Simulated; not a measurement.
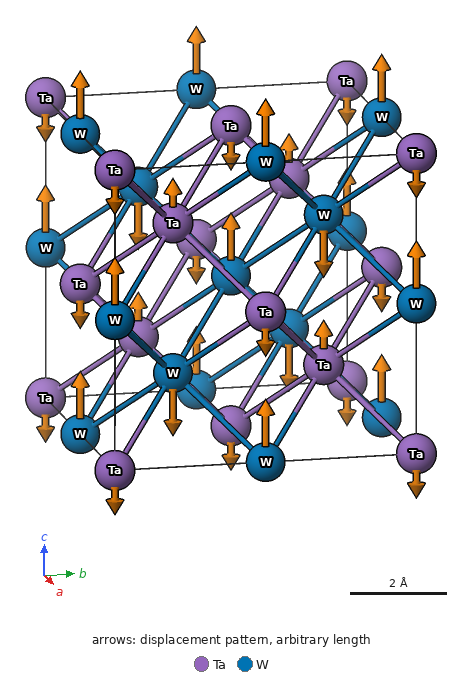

Phonons of crystalline TaW (a generated structure), space group Fd-3m (No. 227), at the zone centre. The optical levels lie at 159 (×3), 163 (×3), 191 (×3) cm⁻¹. One mode is drawn. The orange arrows give the relative displacements of the atoms. A ball-and-stick model of the conventional cell (4 times the calculation's cell), seen slightly off an axis. Lengths and directions refer to the drawn axes.

All numbers below come from DFT PBE, scalar-relativistic, plane waves, PAW. Set-up: plane-wave cutoff 420 eV; k-point mesh 12 × 12 × 12; occupations fermi dirac; smearing width 0.15 eV; no spin polarisation.

The frequencies depend somewhat on the k-mesh and the smearing.

**Which of these frequencies is the drawn mode's?**

The level at 159 cm⁻¹. This is the T₂g mode (triply degenerate; one member of the set is drawn), the lowest optical level, Raman-active by symmetry. All motion is along c; atoms of one kind move against one another, with no net shift of any sublattice; the kinetic energy is shared as W 73 %, Ta 27 %.

A run of the PBE phonon calculation behind this took 15 min (wall time) on one thread of Arm Neoverse V2, with a peak memory of 1.9 GiB. Command: `dft run input.yaml --threads 1 --pin off --max-ram 2560MiB --backend cpu --events-out ev --progress --plain --runs-dir out`. The host was shared, and the program was a development build.
